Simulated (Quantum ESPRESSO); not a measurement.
**Single-point calculation of PtS (part 2 of 2)**

PtS (4 atoms in the cell); Kohn-Sham DFT of a periodic cell, LDA, DFT+U, GBRV 1.5 LDA, spin-polarised (Quantum ESPRESSO 7.5); cutoff 612.26 eV, 5×5×3 k-mesh, Gaussian smearing of 0.05 eV, collinear spins. The structure was built on a prototype by a generator; it need not be a known phase.

Geometry of the input (Å; fractional positions):
```
4.0907  0.0000  0.0000
-2.0454  3.5427  0.0000
0.0000  0.0000  6.6997
Pt 0.6667  0.3333  0.0000
Pt 0.3333  0.6667  0.5000
S  0.6667  0.3333  0.6252
S  0.3333  0.6667  0.1252
```

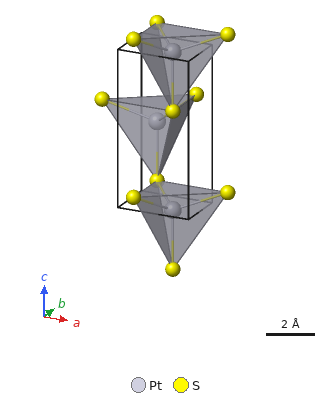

*The structure (polyhedral view of the cell of the calculation, seen slightly off an axis; polyhedra are completed across the faces of the cell). An atom can appear more than once, as a periodic image.*

The program's output, continued:
```
     total energy              =    -469.20781010 Ry
     estimated scf accuracy    <       0.00038450 Ry

     total magnetization       =     0.32 Bohr mag/cell
     absolute magnetization    =     0.32 Bohr mag/cell

     iteration #  7     ecut=    45.00 Ry     beta= 0.70
     Davidson diagonalization with overlap
     ethr =  8.74E-07,  avg # of iterations =  2.0

     negative rho (up, down):  1.742E-01 1.736E-01

     total energy              =    -469.20849910 Ry
     estimated scf accuracy    <       0.00004463 Ry

     total magnetization       =     0.14 Bohr mag/cell
     absolute magnetization    =     0.14 Bohr mag/cell

     iteration #  8     ecut=    45.00 Ry     beta= 0.70
     Davidson diagonalization with overlap
     ethr =  1.01E-07,  avg # of iterations =  2.7

     negative rho (up, down):  1.740E-01 1.737E-01

     total energy              =    -469.20853201 Ry
     estimated scf accuracy    <       0.00002040 Ry

     total magnetization       =     0.12 Bohr mag/cell
     absolute magnetization    =     0.12 Bohr mag/cell

     iteration #  9     ecut=    45.00 Ry     beta= 0.70
     Davidson diagonalization with overlap
     ethr =  4.64E-08,  avg # of iterations =  2.0

     negative rho (up, down):  1.739E-01 1.738E-01

     total energy              =    -469.20857469 Ry
     estimated scf accuracy    <       0.00000524 Ry

     total magnetization       =     0.06 Bohr mag/cell
     absolute magnetization    =     0.07 Bohr mag/cell

     iteration # 10     ecut=    45.00 Ry     beta= 0.70
     Davidson diagonalization with overlap
     ethr =  1.19E-08,  avg # of iterations =  3.0

     negative rho (up, down):  1.739E-01 1.739E-01

     total energy              =    -469.20859736 Ry
     estimated scf accuracy    <       0.00000158 Ry

     total magnetization       =     0.03 Bohr mag/cell
     absolute magnetization    =     0.03 Bohr mag/cell

     iteration # 11     ecut=    45.00 Ry     beta= 0.70
     Davidson diagonalization with overlap
     ethr =  3.58E-09,  avg # of iterations =  2.5

     negative rho (up, down):  1.739E-01 1.739E-01

     Magnetic moment per site  (integrated on atomic sphere of radius R)
     atom   1 (R=0.253)  charge= 13.2267  magn=  0.0015
     atom   2 (R=0.253)  charge= 13.2267  magn=  0.0015
     atom   3 (R=0.253)  charge=  4.1156  magn=  0.0015
     atom   4 (R=0.253)  charge=  4.1156  magn=  0.0015

     End of self-consistent calculation

     =================== HUBBARD OCCUPATIONS ===================
     ------------------------ ATOM    1 ------------------------
     Tr[ns(  1)] (up, down, total) =   4.57312  4.57157  9.14469
     Atomic magnetic moment for atom   1 =   0.00155
     SPIN  1
     eigenvalues:
       0.876  0.880  0.880  0.969  0.969
     eigenvectors (columns):
       1.000 -0.000  0.000 -0.000  0.000
       0.000  0.207 -0.562 -0.677 -0.426
       0.000  0.562  0.207 -0.426  0.677
      -0.000 -0.751 -0.277 -0.319  0.507
      -0.000 -0.277  0.751 -0.507 -0.319
     occupation matrix ns (before diag.):
       0.876  0.000  0.000  0.000  0.000
       0.000  0.937  0.000 -0.000  0.042
       0.000  0.000  0.937  0.042  0.000
       0.000 -0.000  0.042  0.912 -0.000
       0.000  0.042  0.000 -0.000  0.912
     SPIN  2
     eigenvalues:
       0.875  0.880  0.880  0.968  0.968
     eigenvectors (columns):
       1.000 -0.000  0.000 -0.000  0.000
       0.000  0.207 -0.562 -0.678 -0.426
       0.000  0.562  0.207 -0.426  0.678
      -0.000 -0.751 -0.277 -0.318  0.507
      -0.000 -0.277  0.751 -0.507 -0.318
     occupation matrix ns (before diag.):
       0.875  0.000  0.000  0.000  0.000
       0.000  0.937  0.000 -0.000  0.042
       0.000  0.000  0.937  0.042  0.000
       0.000 -0.000  0.042  0.912 -0.000
       0.000  0.042  0.000 -0.000  0.912
     ------------------------ ATOM    2 ------------------------
     Tr[ns(  2)] (up, down, total) =   4.57312  4.57157  9.14469
     Atomic magnetic moment for atom   2 =   0.00155
     SPIN  1
     eigenvalues:
       0.876  0.880  0.880  0.969  0.969
     eigenvectors (columns):
       1.000  0.000  0.000  0.000  0.000
      -0.000  0.367 -0.474 -0.076 -0.797
      -0.000  0.474  0.367 -0.797  0.076
      -0.000  0.633  0.490  0.597 -0.057
      -0.000  0.490 -0.633  0.057  0.597
     occupation matrix ns (before diag.):
       0.876  0.000  0.000  0.000  0.000
       0.000  0.937  0.000 -0.000 -0.042
       0.000  0.000  0.937 -0.042  0.000
       0.000 -0.000 -0.042  0.912 -0.000
       0.000 -0.042  0.000 -0.000  0.912
     SPIN  2
     eigenvalues:
       0.875  0.880  0.880  0.968  0.968
     eigenvectors (columns):
       1.000  0.000 -0.000 -0.000  0.000
      -0.000  0.367  0.473  0.075 -0.797
      -0.000  0.473 -0.367  0.797  0.075
      -0.000  0.633 -0.490 -0.596 -0.056
      -0.000  0.490  0.633 -0.056  0.596
     occupation matrix ns (before diag.):
       0.875  0.000  0.000  0.000  0.000
       0.000  0.937  0.000 -0.000 -0.042
       0.000  0.000  0.937 -0.042  0.000
       0.000 -0.000 -0.042  0.912 -0.000
       0.000 -0.042  0.000 -0.000  0.912

     Number of occupied Hubbard levels =   18.2894

 ------ SPIN UP ------------

          k = 0.0000 0.0000 0.0000 (  3357 PWs)   bands (ev):

   -43.2873 -43.2835 -43.2592 -43.2592 -43.2585 -43.2585  -6.2519  -5.9077
     1.5878   1.6071   1.6071   1.7870   1.7870   2.3330   2.8143   2.8143
     3.3673   3.3673   4.2105   7.4010   7.4010   8.2847   8.3959   8.6714
     8.6714  10.3146  14.6701  14.6701  14.6909  14.8210  15.6568  15.6568
    18.7112  18.7122

          k = 0.0000 0.0000 0.2035 (  3357 PWs)   bands (ev):

   -43.2863 -43.2844 -43.2590 -43.2590 -43.2587 -43.2587  -6.1575  -5.9842
     1.5565   1.6257   1.6257   1.7161   1.7161   1.8117   2.9816   2.9816
     3.2600   3.2600   5.4205   7.1143   7.6804   7.6804   8.3135   8.3135
     9.5499  10.2089  13.7511  14.0493  14.8613  14.8613  15.3263  15.3263
    18.7931  19.2448

          k = 0.0000 0.2309 0.0000 (  3336 PWs)   bands (ev):

   -43.2869 -43.2837 -43.2603 -43.2596 -43.2595 -43.2588  -6.1410  -5.8449
     1.5147   1.6796   1.7236   1.8720   2.0356   2.3929   2.7381   2.8674
     3.3944   3.4306   4.3410   6.2422   6.8714   7.2157   8.0639   8.2892
     9.7332  11.3091  13.3421  14.6513  15.0637  15.1064  15.6340  16.2908
    17.4564  18.4534

          k = 0.0000 0.2309 0.2035 (  3342 PWs)   bands (ev):

   -43.2861 -43.2845 -43.2601 -43.2598 -43.2593 -43.2589  -6.0598  -5.9112
     1.4354   1.5645   1.7820   1.8408   1.9367   2.0017   2.9673   3.0070
     3.2708   3.3502   5.3916   6.5176   6.8007   7.2154   7.5550   7.9203
    10.3381  11.2090  13.4184  13.6581  14.7063  15.2487  15.2717  15.8463
    18.1478  18.9551

          k = 0.0000 0.4619 0.0000 (  3354 PWs)   bands (ev):

   -43.2860 -43.2843 -43.2618 -43.2614 -43.2600 -43.2591  -5.9437  -5.7870
     1.3700   1.7533   1.7980   2.2802   2.4452   2.5309   3.2013   3.2181
     3.4015   3.4412   4.5225   4.9843   5.4331   5.9329   7.2515   7.5441
    10.8831  12.0166  13.1394  14.0331  15.4637  15.9384  16.6361  17.4664
    17.9747  18.8307

          k = 0.0000 0.4619 0.2035 (  3336 PWs)   bands (ev):

   -43.2856 -43.2848 -43.2617 -43.2614 -43.2598 -43.2594  -5.8992  -5.8198
     1.2998   1.4551   1.9546   2.2897   2.3178   2.3792   3.2579   3.3099
     3.3611   3.6365   4.4675   4.9780   6.0421   6.3797   7.0781   7.1714
    10.9490  11.7504  13.3779  13.7552  15.4410  15.6443  15.8032  16.8223
    17.6970  19.0387

          k = 0.2000 0.3464 0.0000 (  3332 PWs)   bands (ev):

   -43.2863 -43.2841 -43.2612 -43.2610 -43.2601 -43.2594  -5.9828  -5.7853
     1.5487   1.6968   1.8720   2.0747   2.4042   2.4312   2.7294   3.2047
     3.4102   3.4541   4.7358   5.2834   5.6914   6.0537   7.5019   7.5246
    10.9545  12.1143  13.5721  13.7611  15.0943  15.3060  16.0527  17.3956
    18.1054  18.4402

          k = 0.2000 0.3464 0.2035 (  3333 PWs)   bands (ev):

   -43.2857 -43.2847 -43.2611 -43.2609 -43.2599 -43.2596  -5.9271  -5.8287
     1.4958   1.5377   1.9220   1.9444   2.1785   2.2706   3.0350   3.2458
     3.3962   3.5501   4.9456   5.6095   6.0082   6.2302   7.1507   7.2591
    11.2174  12.0230  13.5159  13.5860  14.7720  14.8580  15.7956  16.5535
    18.2891  18.4881

          k = 0.2000 0.5774 0.0000 (  3348 PWs)   bands (ev):

   -43.2855 -43.2847 -43.2618 -43.2615 -43.2607 -43.2599  -5.8544  -5.7824
     1.4224   1.8450   2.0969   2.4017   2.4071   2.6859   3.0497   3.1553
     3.3804   3.4657   4.4946   4.8982   5.1145   5.8651   6.5609   7.0213
    11.6421  12.3645  13.4100  14.4174  15.0898  15.7294  16.9260  17.3207
    17.5578  18.3813

          k = 0.2000 0.5774 0.2035 (  3328 PWs)   bands (ev):

   -43.2854 -43.2849 -43.2616 -43.2615 -43.2605 -43.2601  -5.8310  -5.7942
     1.4758   1.6552   1.8304   2.2754   2.4283   2.4839   3.2314   3.2559
     3.6661   3.7158   4.4058   4.6335   5.4740   6.3043   6.4167   6.9413
    11.6838  12.2351  13.8029  13.8130  14.4763  15.0934  16.6662  16.9657
    18.0737  18.7264

 ------ SPIN DOWN ----------

          k = 0.0000 0.0000 0.0000 (  3357 PWs)   bands (ev):

   -43.2858 -43.2820 -43.2584 -43.2584 -43.2578 -43.2578  -6.2496  -5.9044
     1.5972   1.6078   1.6078   1.7883   1.7883   2.3354   2.8160   2.8160
     3.3682   3.3682   4.2219   7.4024   7.4024   8.2860   8.4028   8.6725
     8.6725  10.3166  14.6709  14.6709  14.6924  14.8229  15.6576  15.6576
    18.7128  18.7863

          k = 0.0000 0.0000 0.2035 (  3357 PWs)   bands (ev):

   -43.2849 -43.2830 -43.2583 -43.2583 -43.2579 -43.2579  -6.1550  -5.9812
     1.5649   1.6267   1.6267   1.7173   1.7173   1.8177   2.9831   2.9831
     3.2611   3.2611   5.4289   7.1205   7.6817   7.6817   8.3147   8.3147
     9.5525  10.2108  13.7528  14.0513  14.8622  14.8622  15.3272  15.3272
    18.7938  19.2465

          k = 0.0000 0.2309 0.0000 (  3336 PWs)   bands (ev):

   -43.2854 -43.2822 -43.2595 -43.2588 -43.2587 -43.2580  -6.1387  -5.8418
     1.5163   1.6853   1.7243   1.8763   2.0368   2.3950   2.7402   2.8692
     3.3955   3.4335   4.3503   6.2437   6.8727   7.2169   8.0705   8.2903
     9.7343  11.3110  13.3431  14.6523  15.0647  15.1082  15.6355  16.2917
    17.4577  18.4547

          k = 0.0000 0.2309 0.2035 (  3342 PWs)   bands (ev):

   -43.2847 -43.2830 -43.2593 -43.2590 -43.2585 -43.2582  -6.0573  -5.9084
     1.4384   1.5671   1.7828   1.8464   1.9378   2.0070   2.9693   3.0087
     3.2720   3.3518   5.3992   6.5200   6.8035   7.2166   7.5595   7.9215
    10.3397  11.2109  13.4196  13.6595  14.7076  15.2500  15.2727  15.8473
    18.1491  18.9566

          k = 0.0000 0.4619 0.0000 (  3354 PWs)   bands (ev):

   -43.2846 -43.2829 -43.2611 -43.2606 -43.2592 -43.2584  -5.9413  -5.7842
     1.3726   1.7556   1.7986   2.2863   2.4488   2.5317   3.2061   3.2200
     3.4042   3.4427   4.5256   4.9891   5.4350   5.9340   7.2569   7.5451
    10.8841  12.0182  13.1408  14.0344  15.4650  15.9403  16.6370  17.4679
    17.9756  18.8323

          k = 0.0000 0.4619 0.2035 (  3336 PWs)   bands (ev):

   -43.2842 -43.2833 -43.2609 -43.2607 -43.2590 -43.2586  -5.8967  -5.8171
     1.3027   1.4577   1.9552   2.2956   2.3186   2.3844   3.2598   3.3129
     3.3628   3.6383   4.4706   4.9802   6.0472   6.3808   7.0837   7.1725
    10.9501  11.7518  13.3793  13.7568  15.4424  15.6455  15.8045  16.8236
    17.6981  19.0401

          k = 0.2000 0.3464 0.0000 (  3332 PWs)   bands (ev):

   -43.2848 -43.2827 -43.2605 -43.2602 -43.2593 -43.2587  -5.9804  -5.7824
     1.5499   1.6991   1.8771   2.0766   2.4063   2.4342   2.7320   3.2090
     3.4129   3.4557   4.7423   5.2853   5.6929   6.0547   7.5077   7.5257
    10.9556  12.1161  13.5731  13.7622  15.0951  15.3076  16.0545  17.3972
    18.1063  18.4413

          k = 0.2000 0.3464 0.2035 (  3333 PWs)   bands (ev):

   -43.2843 -43.2832 -43.2603 -43.2602 -43.2592 -43.2588  -5.9247  -5.8259
     1.4987   1.5396   1.9236   1.9487   2.1831   2.2728   3.0376   3.2482
     3.3982   3.5521   4.9496   5.6113   6.0126   6.2318   7.1519   7.2644
    11.2187  12.0248  13.5171  13.5871  14.7733  14.8592  15.7968  16.5547
    18.2906  18.4892

          k = 0.2000 0.5774 0.0000 (  3348 PWs)   bands (ev):

   -43.2841 -43.2833 -43.2610 -43.2607 -43.2599 -43.2591  -5.8519  -5.7797
     1.4237   1.8480   2.0995   2.4060   2.4099   2.6867   3.0551   3.1582
     3.3827   3.4692   4.4955   4.8994   5.1176   5.8691   6.5641   7.0243
    11.6433  12.3661  13.4110  14.4182  15.0916  15.7314  16.9268  17.3218
    17.5588  18.3829

          k = 0.2000 0.5774 0.2035 (  3328 PWs)   bands (ev):

   -43.2839 -43.2835 -43.2609 -43.2607 -43.2597 -43.2593  -5.8285  -5.7916
     1.4784   1.6580   1.8321   2.2770   2.4334   2.4885   3.2339   3.2579
     3.6691   3.7176   4.4082   4.6353   5.4760   6.3062   6.4212   6.9459
    11.6850  12.2365  13.8042  13.8143  14.4776  15.0946  16.6673  16.9670
    18.0751  18.7280

     the Fermi energy is     6.9649 ev

!    total energy              =    -469.20860313 Ry
     estimated scf accuracy    <       0.00000015 Ry
     smearing contrib. (-TS)   =      -0.00032671 Ry
     internal energy E=F+TS    =    -469.20827642 Ry

     The total energy is F=E-TS. E is the sum of the following terms:
     one-electron contribution =    -174.34170932 Ry
     hartree contribution      =     107.22565800 Ry
     xc contribution           =    -129.93705278 Ry
     ewald contribution        =    -272.54756275 Ry
     Hubbard energy            =       0.39239044 Ry

     total magnetization       =     0.01 Bohr mag/cell
     absolute magnetization    =     0.01 Bohr mag/cell

     convergence has been achieved in  11 iterations

     negative rho (up, down):  1.739E-01 1.739E-01

     Forces acting on atoms (cartesian axes, Ry/au):

     atom    1 type  1   force =     0.00000000    0.00000000   -0.00945098
     atom    2 type  1   force =    -0.00000000   -0.00000000   -0.00945098
     atom    3 type  2   force =     0.00000000   -0.00000000    0.00945098
     atom    4 type  2   force =    -0.00000000   -0.00000000    0.00945098

     Total force =     0.018902     Total SCF correction =     0.000338

     Computing stress (Cartesian axis) and pressure

     negative rho (up, down):  1.739E-01 1.739E-01
          total   stress  (Ry/bohr**3)                   (kbar)     P=     -175.97
  -0.00117387  -0.00000000  -0.00000000         -172.68       -0.00       -0.00
   0.00000000  -0.00117387  -0.00000000            0.00     -172.68       -0.00
  -0.00000000  -0.00000000  -0.00124082           -0.00       -0.00     -182.53

=------------------------------------------------------------------------------=
   JOB DONE.
=------------------------------------------------------------------------------=
```

Results in brief:

| quantity | value |
| --- | --- |
| outcome | converged |
| space group (tolerance 0.01 Å) | P6₃mc (186) |
| electrons treated | 44 |
| free energy | −6383.9083 eV |
| Fermi energy | 6.965 eV |
| gap on the k-point mesh | none (metallic) |
| net moment of the cell | 0.01 μB |
| integrated absolute moment | 0.01 μB |
| pressure | −17.60 GPa |
| largest force (length of the vector) | 0.243 eV/Å |
| hardware | 2 threads of Arm Neoverse V2, 24 GiB of memory available, shared host |
| wall time | 34 s (CPU time 68 s) |
| peak memory | 0.5 GiB |

Notes on the run: negative rho. Points of doubt noted for this run: coarse mesh. Spin–orbit coupling is left out, which matters for Pt. The cell is under a tension of 17.6 GPa at this level, so it is not at its equilibrium volume.
